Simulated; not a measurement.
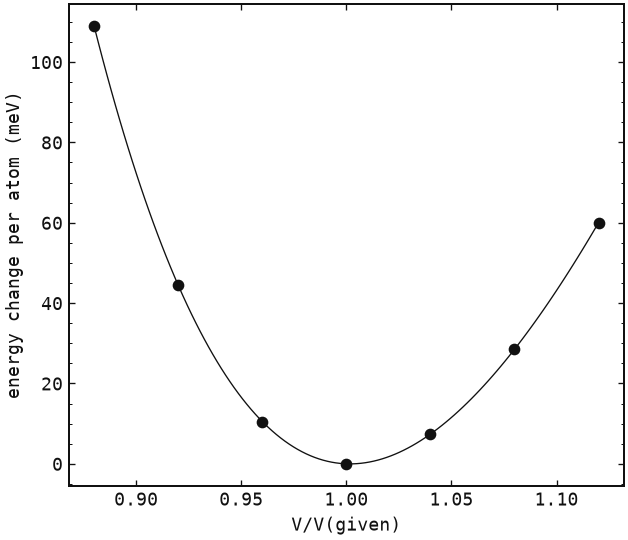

The plot gives the computed energy change per atom against V/V(given) for Ag, space group P6_3/mmc (No. 194).

Structure:
```cif
data_structure
_symmetry_space_group_name_H-M 'P 1'
_symmetry_Int_Tables_number 1
_cell_length_a 2.8906
_cell_length_b 2.8906
_cell_length_c 9.5577
_cell_angle_alpha 90.000
_cell_angle_beta 90.000
_cell_angle_gamma 120.000
_cell_volume 69.16
loop_
_atom_site_label
_atom_site_type_symbol
_atom_site_fract_x
_atom_site_fract_y
_atom_site_fract_z
_atom_site_occupancy
Ag1 Ag 0.33333 0.66667 0.25000 1
Ag2 Ag 0.66667 0.33333 0.75000 1
Ag3 Ag 0.00000 0.00000 0.00000 1
Ag4 Ag 0.00000 0.00000 0.50000 1
```

Calculation: plane-wave DFT, scalar-relativistic PAW made under PBE with cores redone for the functional, no dispersion; the given relaxed cell is scaled uniformly, energy at zero smearing counts from the unscaled cell, pressure at the given Fermi-Dirac smearing is positive in compression. Level: r2SCAN, no spin polarisation.

```
       setting    value
   wave cutoff   500 eV
smearing width   0.1 eV
        k mesh  14×14×4
```

V(given) is 17.29 Å³/atom.

From this curve and the settings, what does the calculation give for the pressure at the same points?

The pressure falls from 19.18 GPa at V/V(given) 0.88 to −8.30 GPa at 1.12, and changes sign near 1.00.

```
V/V(given)  pressure (GPa)
      0.88           19.18
      0.92           11.10
      0.96            4.92
      1.00            0.19
      1.04           -3.44
      1.08           -6.20
      1.12           -8.30
```

Cost: 7 timed runs behind this (r2SCAN equation of state; inputs of 4 atoms) took 18 to 37 s of wall time each (median 29 s), on one thread of Intel Xeon Platinum 8259CL (Skylake/Cascade Lake). Launch command: `dft run input.yaml --threads 1 --pin off --max-ram 3584MiB --backend cpu --events-out ev --progress --plain --runs-dir out`. The hosts were shared, and the program was a development build.
